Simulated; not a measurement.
System: MgZn₃O₄, space group P-43m (No. 215) (cell built by us, not taken from a database).

Input file:
```
crystal:
  lattice:
    - [4.6135445463, 0.0, 0.0]
    - [0.0, 4.6135445463, 0.0]
    - [0.0, 0.0, 4.6135445463]
  atoms:
    - { symbol: Mg, position: [0.0, 0.0, 0.0] }
    - { symbol: Zn, position: [0.5, 0.0, 0.5] }
    - { symbol: Zn, position: [0.5, 0.5, 0.0] }
    - { symbol: Zn, position: [0.0, 0.5, 0.5] }
    - { symbol: O, position: [0.2483403894, 0.7516596106, 0.7516596106] }
    - { symbol: O, position: [0.2483403894, 0.2483403894, 0.2483403894] }
    - { symbol: O, position: [0.7516596106, 0.7516596106, 0.2483403894] }
    - { symbol: O, position: [0.7516596106, 0.2483403894, 0.7516596106] }
basis:
  ecutwfc: 420
kpoints:
  mp_grid: { grid: [6, 6, 6] }
hamiltonian:
  xc: pbe
scf:
  occupations: { method: fixed }
output:
  forces: true
  stress: true
  eigenvalues: true
  polarization: {}
elastic:
  mode: relaxed_ion
  stencil: two_point
```

Command:
```bash
dft run input.yaml --threads 1 --pin off --max-ram 2560MiB --backend cpu --events-out ev --progress --plain --runs-dir out
```

Method: proper piezoelectric stress tensor of an insulator from Berry phases at small strains, Voigt columns xx yy zz yz xz xy, Cartesian axes of the cell vectors; plane waves with PAW datasets, Γ-centred k mesh. Level: PBE, no spin polarisation.

wave cutoff 420 eV; k mesh 6×6×6; occupations fixed; pressure 0 GPa; ions relaxed; strain amplitude 0.002.

Predict the piezoelectric tensor e in Voigt notation.

The largest components, equal in size at 0.682 C/m², are e14, e25 and e36. Three components exceed 1 % of the largest: e14 = 0.682, e25 = 0.682, e36 = 0.682 C/m².

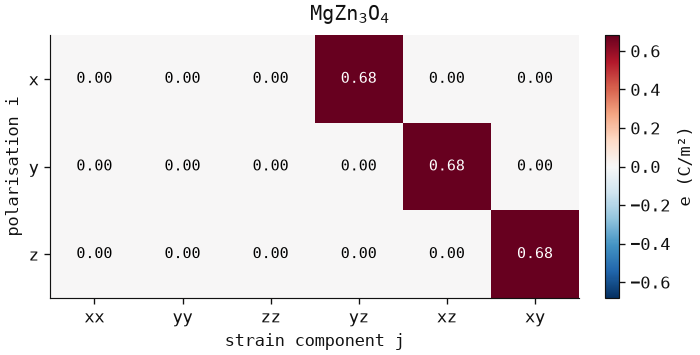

The PBE elastic-constant run behind this (8 atoms in its input) took 4.2 min (wall time) on one thread of Intel Xeon 6975P-C (Granite Rapids), with a peak memory of 0.7 GiB. The host was shared, and the program was a development build.
